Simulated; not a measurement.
# Single-point calculation, with input and output: TlBr

- system: TlBr (2 atoms in the cell)
- method: DFT r2SCAN, scalar-relativistic, plane waves, PAW, no spin polarisation

It belongs to a series of runs on one base structure; here: volume × 1.040.

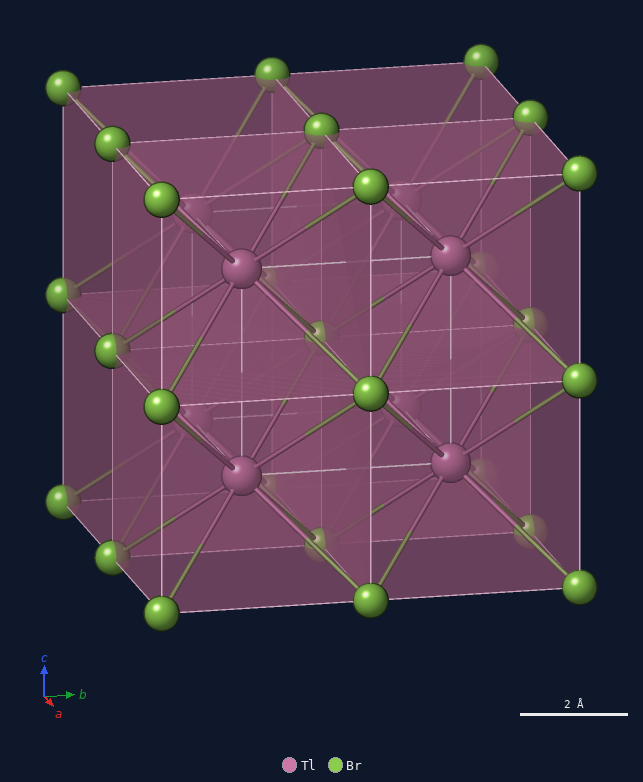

*The structure as given in the input (polyhedral view of the cell of the calculation, seen slightly off an axis; polyhedra are completed across the faces of the cell). An atom can appear more than once, as a periodic image.*

Key numbers

| quantity | value |
| --- | --- |
| outcome | converged |
| space group (tolerance 0.01 Å) | Pm-3m (221) |
| electrons treated | 20 |
| free energy | −14253.3787 eV |
| Fermi energy | 5.376 eV |
| gap on the k-point mesh | 2.42 eV |
| pressure | −0.86 GPa |
| largest force (length of the vector) | under 0.001 eV/Å |
| hardware | 4 threads of Intel Xeon (Sapphire Rapids), 32 GiB of memory available, shared host |
| wall time | 0.99 s (CPU time 2.9 s) |
| peak memory | 0.47 GiB |

Notes

Spin–orbit coupling is left out, which matters for Tl.

Input
```yaml
crystal:
  lattice:
    - [4.048937524, 0.0, 0.0]
    - [0.0, 4.048937524, 0.0]
    - [0.0, 0.0, 4.048937524]
  atoms:
    - { symbol: Tl, position: [0.0, 0.0, 0.0] }
    - { symbol: Br, position: [0.5, 0.5, 0.5] }
basis:
  ecutwfc: 500
  ecutrho_ratio: 4
kpoints:
  mp_grid: { grid: [6, 6, 6] }
hamiltonian:
  xc: r2scan
scf:
  occupations: { method: gaussian, width: 0.05 }
output:
  forces: true
  stress: true
  eigenvalues: true
  write_density: true
  write_potential: true
  elf: true
  volumetric_format: npy
```

Command:
```bash
dft run input.yaml --threads 4 --pin off --max-ram 7168MiB --backend cpu --events-out ev --progress --plain --runs-dir out
```

The program's output
```
Engine: dft, x86_64-unknown-linux-gnu
Pseudopotentials: kind: paw
Pseudopotential: Tl, paw, valence charge 13, recommended cutoff 500 eV (meta_gga), Tl.paw
Pseudopotential: Br, paw, valence charge 7, recommended cutoff 500 eV (meta_gga), Br.paw
Functional definition: r2SCAN
  parameter k0 = 0.174
  parameter k1 = 0.065
  parameter a1 = 4.9479
  exchange = r2scan_x(k0 = k0, k1 = k1, a1 = a1)
  correlation = r2scan_c
Crystal: 2 atoms, lattice volume = 66.378 Å³
Basis set: ecut = 500 eV, 1743 PW (Γ), exchange–correlation on 120×120×120 points (64 copies of the dense FFT grid, shifted against one another)
Bands: 14, of which v1, the nominal top of the filled ones, is band 10 counted from 1 (9 counted from 0)
Symmetry: 48 space group operations
Space group: Pm-3m (ITA 221), of the structure as read, at distance tolerance 4.0e-5 Å
k-points: 20 of 216
Non-local potential: Tl, projectors of the file, l = 0: 2, l = 1: 2, l = 2: 2, l = 3: 1
Non-local potential: Br, projectors of the file, l = 0: 2, l = 1: 2, l = 2: 2
PAW form: soft (Blöchl's): semilocal exchange-correlation on the pseudo side does not see the compensation charge
PAW frozen core: Tl, regenerated for the run's functional (the file was generated under x = pbe(κ = 0.804, μ = 0.2195149727645171), c = pbe(β = 0.06672455060314922))
PAW frozen core: Br, regenerated for the run's functional (the file was generated under x = pbe(κ = 0.804, μ = 0.2195149727645171), c = pbe(β = 0.06672455060314922))
PAW one-centre angular grid: Tl, 590 points (default); XC on 160 Gauss nodes
PAW one-centre angular grid: Br, 302 points (default); XC on 160 Gauss nodes
Initial density: superposition of atomic densities (neutral atoms: chi_scale 0, normalization atom), corrected by the library's trained network
Initial wavefunctions: pseudopotential atomic-orbital guess
Functional: x = r2scan, c = r2scan; τ floored in thin density (d = 2e-4 eV/Å³)
SCF iter   1: F=—  HF=-14253.385283 eV  |F-HF|=—  |Δ(HF+E_count)|=         —  Δρ=5.81e-3  dr2=2.30e-2  dr2_τ=3.82e-3  ethr=1.77e-3  ⟨swp⟩=6.5  Hψ=1693  notcnv=0
preconditioner: auto → Resta (q_TF=auto, 2.234 Å⁻¹)  ε∞=3.2  [insulator: Δε(μ)=2.470 eV  Ē_g=13.719 eV  σ=0.050 eV  W_gap=1.00  n_scr=18 (ndim 8)  ℏωp=20.4 eV  f_vac=0.000  D(μ)=0.00/eV (n_scr^D=0)  ε∞_Penn≈3.2]
SCF iter   2: F=—  HF=-14253.378956 eV  |F-HF|=—  |Δ(HF+E_count)|=   6.33e-3  Δρ=1.87e-3  dr2=2.38e-3  dr2_τ=3.41e-4  ethr=1.15e-4  ⟨swp⟩=2.1  Hψ=682  notcnv=0
SCF iter   3: F=—  HF=-14253.378614 eV  |F-HF|=—  |Δ(HF+E_count)|=   3.42e-4  Δρ=4.01e-4  dr2=1.72e-4  dr2_τ=2.77e-6  ethr=1.19e-5  ⟨swp⟩=2.0  Hψ=382  notcnv=0
SCF iter   4: F=—  HF=-14253.378651 eV  |F-HF|=—  |Δ(HF+E_count)|=   3.66e-5  Δρ=1.62e-4  dr2=1.91e-5  dr2_τ=2.97e-6  ethr=8.58e-7  ⟨swp⟩=2.0  Hψ=420  notcnv=0
SCF iter   5: F=—  HF=-14253.378654 eV  |F-HF|=—  |Δ(HF+E_count)|=   3.53e-6  Δρ=5.49e-5  dr2=2.57e-6  dr2_τ=6.92e-8  ethr=9.57e-8  ⟨swp⟩=2.5  Hψ=449  notcnv=0
SCF iter   6: F=-14253.378654 eV  HF=-14253.378654 eV  |F-HF|=2.34e-9  |Δ(HF+E_count)|=   2.08e-7  Δρ=7.11e-6  dr2=3.51e-8  dr2_τ=3.37e-9  ethr=5.00e-10  ⟨swp⟩=7.1  Hψ=2065  notcnv=0
SCF 1 converged in 6 iterations: F = -14253.378654 eV  dr2 = 3.51e-8
  greatest PAW one-centre occupation: 0.965 electrons in one spin orbital (limit 2), on the Tl atom at site 0 (counted from 0), in its partial waves of l = 2
```

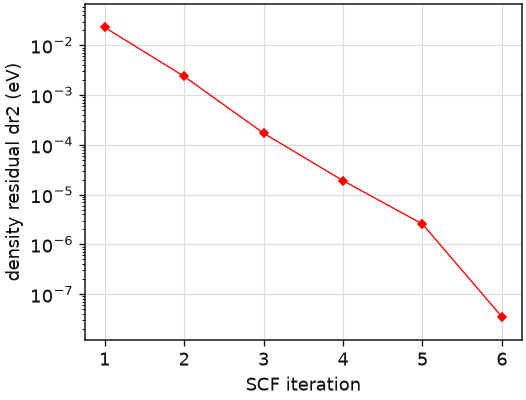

*Convergence of the self-consistent field: density residual dr2 against the SCF iteration.*

The residual falls at every step.

```
SCF converged after 6 iterations
Free energy (F): -14253.378654 eV
Harris-Foulkes:  -14253.378654 eV  (|F-HF|=2.34e-9)
Internal energy: -14253.378654 eV  (E = F + TS)
E sigma→0 (E₀):  -14253.378654 eV
Fermi energy:    5.375784 eV
--- Per-component energies (eV) ---
  E_band       = -63.308490
  E_kinetic    = 465.497149
  E_local      = -1261.118945  (includes V_loc(G=0)·N_el)
  E_nonlocal   = 387.969744
  E_hartree    = 442.100584
  E_xc         = -469.867883
  E_vxc        = -271.564374  (∫ρ·V_xc dr)
  E_paw        = -12459.436484  (= ΣΔE_a)
  E_vpaw       = -286.180150  (= ΣTr[D̂ρ^β])
  E_aug_tail   = 0.000018  (compensation charges beyond the density's cutoff)
  E_vtau       = 17.890820  (kinetic-family band-sum trace: ∫τ·v_τ [+ j·A + Jᵃ·Aᵃ] dr)
  E_ewald      = -1359.404405
  E_core_change = 0.881567  (= ΣΔE_core)
  E_smearing   = -0.000000  (= −TS)
  E_closure    = -0.000000  (closes the sum)
  Σ components = -14253.378654   (vs F -14253.378654, Δ=0.00e0)
--- Forces (eV/Å), atoms counted from 1 ---
  atom   1  Tl    -0.00000000    -0.00000000     0.00000000
  atom   2  Br     0.00000000     0.00000000    -0.00000000
  max |Σ_I F_I| component: 1.02e-30 eV/Å
--- Stress (GPa, compression-positive) ---
       -0.864282       0.000000       0.000000
        0.000000      -0.864282       0.000000
        0.000000       0.000000      -0.864282
  P = ⅓ Tr σ = -0.8643 GPa (-8.643 kbar)
--- Band table (eV; the first three rows and the last of 20) ---
  k-point 0: bands = ["-9.7553", "-6.2275", "-6.2275", "-6.0709", "-6.0709", "-6.0709", "-0.2999", "3.0289", "3.0289", "3.0289", "11.7170", "11.7170", "11.7170", "11.8361"]
  k-point 1: bands = ["-9.7061", "-6.2255", "-6.1990", "-6.0832", "-6.0832", "-6.0698", "-0.5074", "3.1307", "3.1307", "3.1785", "9.7722", "11.3850", "11.3850", "12.0169"]
  k-point 2: bands = ["-9.6037", "-6.2216", "-6.1433", "-6.1076", "-6.1076", "-6.0676", "-0.9136", "3.3494", "3.3494", "3.6835", "7.6578", "10.7282", "10.7282", "12.5098"]
  k-point 19: bands = ["-9.2809", "-6.1780", "-6.1780", "-6.1780", "-6.0326", "-6.0326", "1.4277", "2.4189", "2.4189", "2.4189", "6.8764", "6.8764", "6.8764", "17.5715"]
```

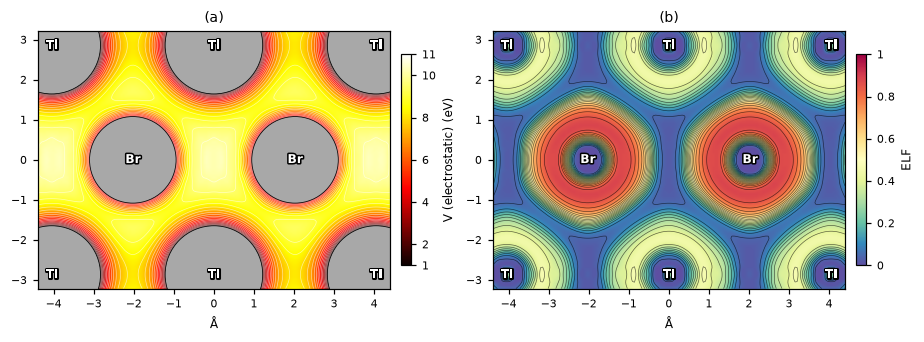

*(a) electrostatic potential (local pseudopotential plus Hartree) felt by an electron; (b) ELF on the (101) plane of the conventional cell. Grey discs, where drawn, cover atomic cores.*

The section cuts through Tl and Br sites. Outside the cores the potential energy rises away from the atoms and is highest about 1.9 Å from the nearest atoms; outside the discs it spans about 8 eV, and its zero is arbitrary. In a PAW calculation such maps are meaningful between the atoms, not at the nuclei.

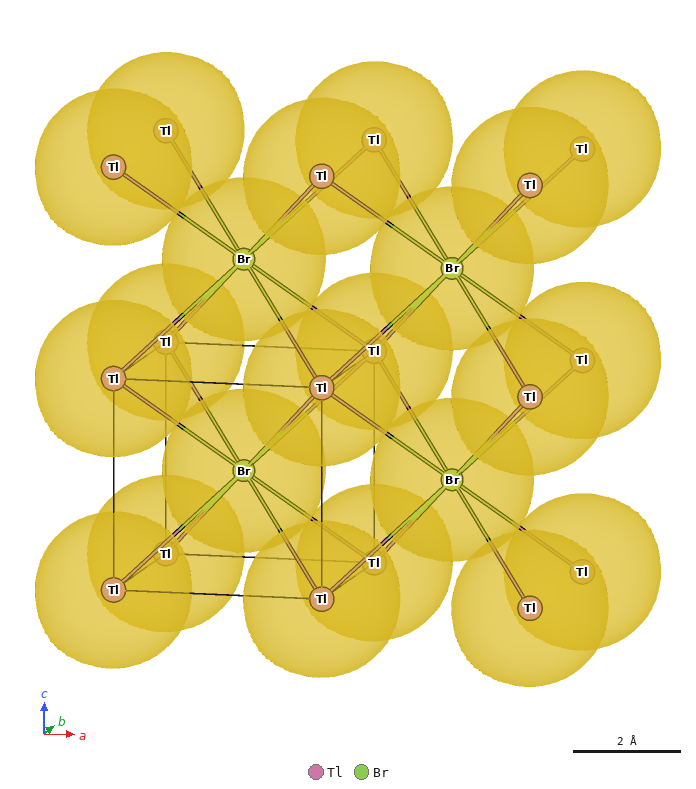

*Isosurface of the valence pseudo-density at 0.1 e/Å³ (yellow), seen slightly off an axis. Sticks mark near contacts. The outline is the cell set on symmetry axes.*

At this value the density breaks into separate islands; it holds about 90 % of the electrons treated as valence (semicore included). It is pinched off along the Tl–Br (3.51 Å) contacts. On the grid the lowest density along these lines, outside the cores, is 0.08 e/Å³ (Tl–Br, 3.51 Å).

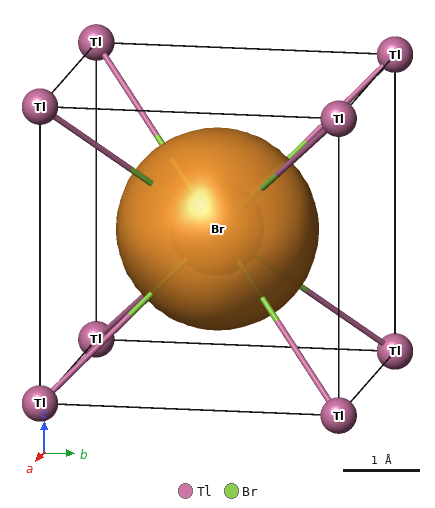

*Isosurface of the ELF at 0.7 (orange), seen slightly off an axis. Only the valence region is drawn (cores and ρ < 0.01 e/Å³ removed). Sticks mark near contacts. The outline is the cell set on symmetry axes.*

Values along some short contacts:
